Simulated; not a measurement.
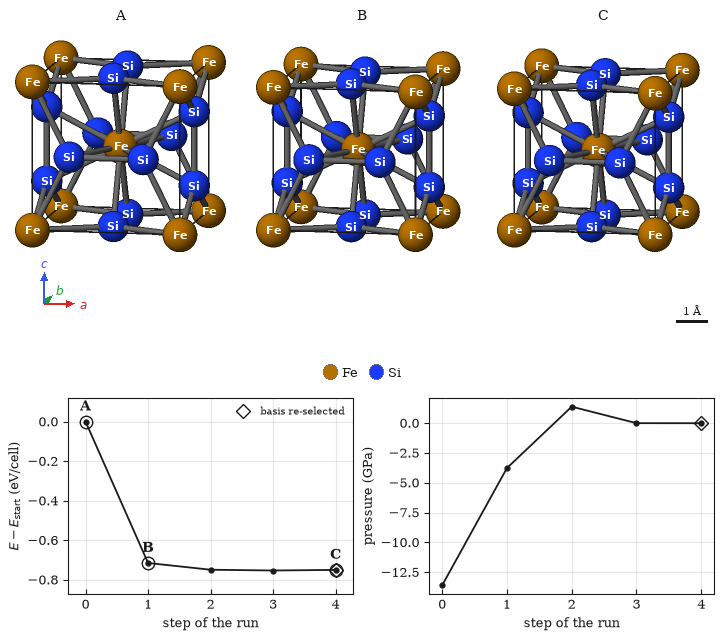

Frames of a relaxation of solid FeSi3 (built on the A15_223 type) (coarse preliminary run), marked on the history of the run. The picture is a ball-and-stick view of the cell of the calculation, seen slightly off an axis.

Case: A15 type (Pm-3n, No. 223).

Theory: DFT PBE, scalar-relativistic, plane waves, PAW.

Input
```yaml
crystal:
  lattice:
    - [4.865129362, 0.0, 0.0]
    - [0.0, 4.865129362, 0.0]
    - [0.0, 0.0, 4.865129362]
  atoms:
    - { symbol: Fe, position: [0.0, 0.0, 0.0], spin: 1.67 }
    - { symbol: Fe, position: [0.5, 0.5, 0.5], spin: 1.67 }
    - { symbol: Si, position: [0.0, 0.5, 0.25] }
    - { symbol: Si, position: [0.0, 0.5, 0.75] }
    - { symbol: Si, position: [0.25, 0.0, 0.5] }
    - { symbol: Si, position: [0.75, 0.0, 0.5] }
    - { symbol: Si, position: [0.5, 0.75, 0.0] }
    - { symbol: Si, position: [0.5, 0.25, 0.0] }
basis:
  ecutwfc: 420
kpoints:
  mp_grid: { grid: [4, 4, 4] }
hamiltonian:
  xc: pbe
scf:
  occupations: { method: gaussian, width: 0.1 }
  lower_state_search: "off"
output:
  forces: true
  stress: true
  eigenvalues: true
  populations: true
magnetization:
  spin_polarized: true
relax:
  adjacent_minimum: "off"
  f_tol: 0.04
  max_steps: 70
  cell: { stress_tol: 0.4 }
```

Launched with:
```bash
dft run input.yaml --threads 1 --pin off --max-ram 2560MiB --backend cpu --events-out ev --progress --plain --runs-dir out
```

Q: What happens along the run?

A: After 3 accepted moves (4 points after the start) the energy has fallen by 0.750 eV per cell of the calculation. All forces vanish by symmetry, so only the cell relaxes. Pressure: −13.61 GPa at the start and −0.02 GPa at the end. The SCF was repeated once at an unchanged geometry on a basis and grid sized afresh for the cell, which shifted the energy by 3.0 meV per cell of the calculation at most. No atom moves by more than 0.005 Å relative to the cell. The volume changes by −13.3 %, with a = b = c 4.865 → 4.639 Å (−4.6 %). Near-neighbour distances that change, for instance: Fe1–Si3 2.720 → 2.593 Å, Si3–Si4 2.433 → 2.320 Å. The space group stays Pm-3n (No. 223). The run took 35 s on 1 thread of Arm Neoverse V2, on a shared host, peak memory 0.43 GiB. Energy changes below include the shifts from bases selected anew. From step 0 to 1: volume −10.7 %, energy −0.715 eV per cell of the calculation. From step 1 to 4: volume −3.0 %, energy −34.9 meV per cell of the calculation.

```tsv
step	E − E(0), meV/atom	pressure, GPa	volume, Å³/atom	note
0	0.00	-13.61	14.394	
1	-89.42	-3.78	12.861	
2	-93.68	1.37	12.355	
3	-94.16	-0.01	12.480	
4	-93.78	-0.02	12.480	same geometry, new basis
```
